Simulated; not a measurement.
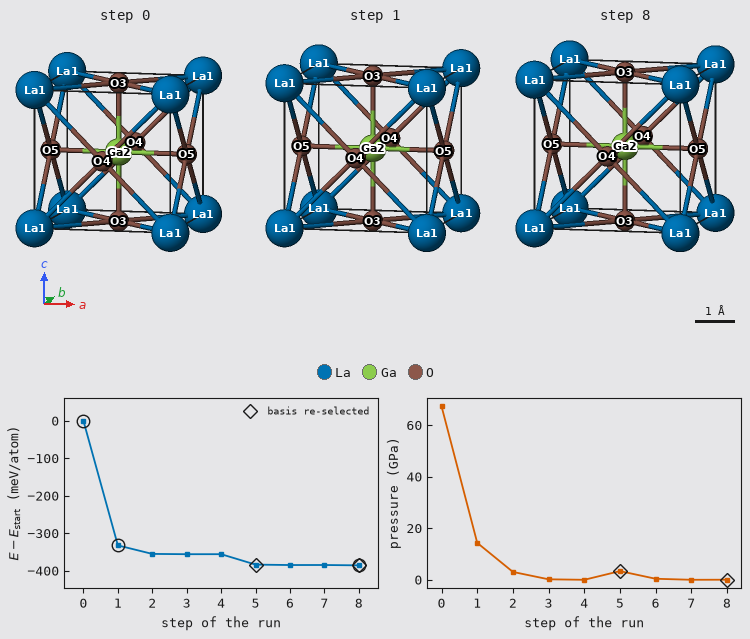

Frames of a relaxation of crystalline LaGaO3 (built on the cubic perovskite type), marked on the history of the run. A ball-and-stick model of the cell of the calculation, seen slightly off an axis.

These are results of DFT, PBEsol, plane waves, PAW, not measurements. Settings: plane-wave cutoff 420 eV; k-point mesh 6 × 6 × 6; occupations fermi dirac; smearing width 0.03 eV; no spin polarisation; cell and atoms relaxed; force threshold 0.01 eV/Å; at most 120 steps.

**What happens along the run?**

The atoms keep their places relative to the cell (all moves are under 0.005 Å). Cell: a = b = c 3.598 → 3.864 Å (+7.4 %). Volume +23.9 %. Some distances before and after: La1–La1 3.598 → 3.864 Å, La1–Ga2 3.116 → 3.347 Å, La1–O3 2.544 → 2.733 Å, Ga2–O3 1.799 → 1.932 Å. The space group stays Pm-3m (No. 221). After 6 accepted moves (8 points after the start) the energy has fallen by 385 meV per atom. All forces vanish by symmetry, so only the cell relaxes. The pressure goes from 67.28 to 0.04 GPa. At 2 points the geometry stayed and the basis and grid were re-selected for the new cell (energy shift of 27.8 meV per atom at most each time). The run took 13 s on 2 threads of Intel(R) Xeon(R) Platinum 8259CL CPU @ 2.50GHz (Skylake/Cascade Lake), with other jobs on the host, peak memory 0.45 GiB. Energy changes below include the shifts from bases selected anew. From step 0 to 1: volume +15.3 %, energy −332 meV per atom. From step 1 to 8: volume +7.4 %, energy −53.2 meV per atom.

```json
{"step": "0", "E − E(0), meV/atom": "0.00", "pressure, GPa": "67.28", "volume, Å³/atom": "9.316", "note": ""}
{"step": "1", "E − E(0), meV/atom": "-332.19", "pressure, GPa": "14.34", "volume, Å³/atom": "10.745", "note": ""}
{"step": "2", "E − E(0), meV/atom": "-354.90", "pressure, GPa": "3.06", "volume, Å³/atom": "11.211", "note": ""}
{"step": "3", "E − E(0), meV/atom": "-355.67", "pressure, GPa": "0.20", "volume, Å³/atom": "11.344", "note": ""}
{"step": "4", "E − E(0), meV/atom": "-355.64", "pressure, GPa": "0.00", "volume, Å³/atom": "11.353", "note": ""}
{"step": "5", "E − E(0), meV/atom": "-383.44", "pressure, GPa": "3.37", "volume, Å³/atom": "11.353", "note": "same geometry, new basis"}
{"step": "6", "E − E(0), meV/atom": "-384.58", "pressure, GPa": "0.41", "volume, Å³/atom": "11.519", "note": ""}
{"step": "7", "E − E(0), meV/atom": "-384.50", "pressure, GPa": "0.01", "volume, Å³/atom": "11.542", "note": ""}
{"step": "8", "E − E(0), meV/atom": "-385.42", "pressure, GPa": "0.04", "volume, Å³/atom": "11.542", "note": "same geometry, new basis"}
```
